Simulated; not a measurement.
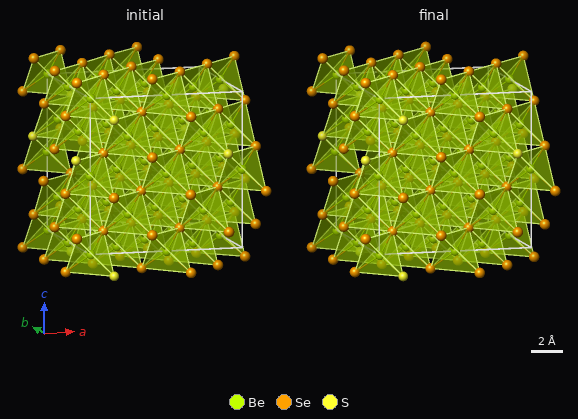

The structure of solid Be$_{32}$Se$_{30}$S$_{2}$ (a generated structure, set up in P1) before (left) and after (right) a relaxation, at one scale.

The picture is a polyhedral view of the cell of the calculation, seen slightly off an axis.

Computed with an electronic-structure code, DFT, PBEsol, PAW, plane waves. (plane-wave cutoff 420 eV; k-point mesh 1 × 1 × 1; mesh shifted by (0.25, 0.25, 0.25); no spin polarisation; cell relaxed at fixed shape; force threshold 0.03 eV/Å; at most 80 steps)

Summarise the run.

Over 5 geometry steps the energy falls by 8.2 meV per atom. The largest force component goes from 0.82 to 0.0021 eV/Å. Pressure: 0.12 GPa at the start and 0.00 GPa at the end. The atom that moves furthest is a Be atom (0.11 Å along [−1 1 −2]). Largest moves by element: Be 0.11 Å, Se 0.06 Å, S 0.04 Å. The cell doesn't change. Near-neighbour distances that change, for instance: Be–S 2.230 → 2.121 Å, Be–Se 2.141 → 2.225 Å, Be–S 2.196 → 2.120 Å, Be–S 2.201 → 2.139 Å. Bond angles that change, for instance: Se–Be–Se 111.5° → 107.1°, Be–S–Be 107.8° → 111.3°, Se–Be–Se 111.3° → 107.9°. Within 0.06 Å the space group is P1 at the start and Cmm2 at the end; at a tighter tolerance it can be lower. Cost: 6.1 s on 1 × NVIDIA GB200 with 8 threads of Arm Neoverse-V2, peak memory 1.9 GiB.
